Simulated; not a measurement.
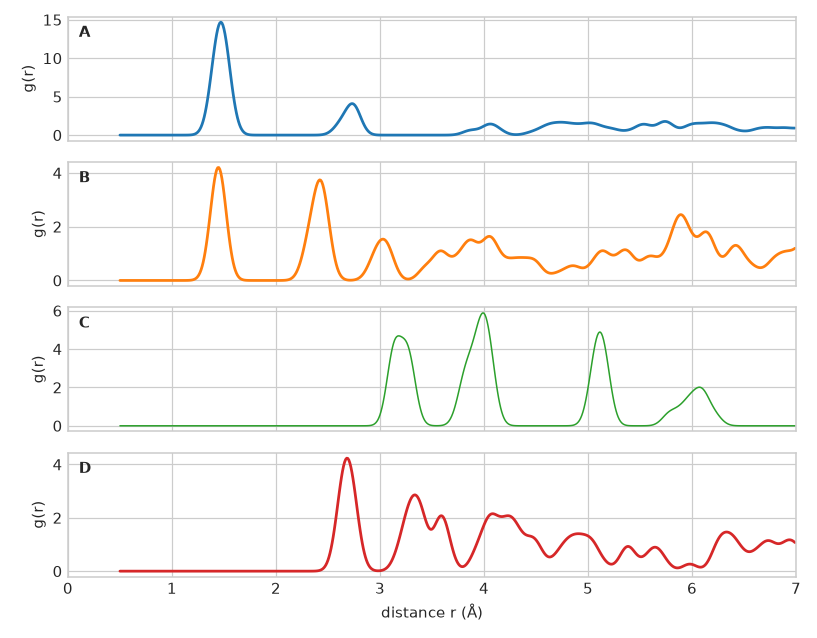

Calculated partial radial distribution functions of NaPH2O4, each distance broadened by a Gaussian of σ = 0.07 Å. Basis of the simulation: a model structure set up as the input of an electronic-structure calculation (not necessarily at equilibrium). The cell comes from a structure generator, not from experiment.

```
CELL_PARAMETERS angstrom
5.88603 0.00000 0.00000
-1.38014 5.81966 0.00000
-2.62528 -2.57527 4.88906
ATOMIC_POSITIONS crystal
Na 0.49130 0.00054 0.49469
Na 0.23884 0.50144 0.74016
P 0.00079 0.00158 0.00611
P 0.75185 0.50104 0.24940
O 0.79055 0.06789 0.02045
O 0.95052 0.93269 0.71771
O 0.77115 0.56624 0.03646
O 0.46561 0.43143 0.19831
O 0.27112 0.22976 0.20268
O 0.97444 0.76966 0.04151
O 0.95601 0.73438 0.52358
O 0.79899 0.27285 0.23032
H 0.63555 0.92091 0.01343
H 0.09162 0.07730 0.71720
H 0.76873 0.42747 0.89544
H 0.46546 0.57477 0.34471
```

Q: Which pair of elements belongs to which panel?

A: panel A is P–O (first distance 1.41–1.51 Å); panel B is O–O (first distance 1.41 Å); panel C is Na–P (first distance 3.14 Å); panel D is Na–O (first distance 2.61 Å).

Q: Tabulate the first and second shells, merging distances less than 0.12 Å apart and averaging over sites.

A:
```
pair  first shell (Å)  neighbours in it  second shell (Å)  neighbours in the second
 P–O        1.41–1.55         4 O per P         2.61–2.76                         4
 O–O        1.41–1.48         1 O per O         2.30–2.49                         3
Na–P             3.14        1 P per Na         3.27–3.28                         1
Na–O        2.61–2.76        4 O per Na         3.19–3.44                         5
```
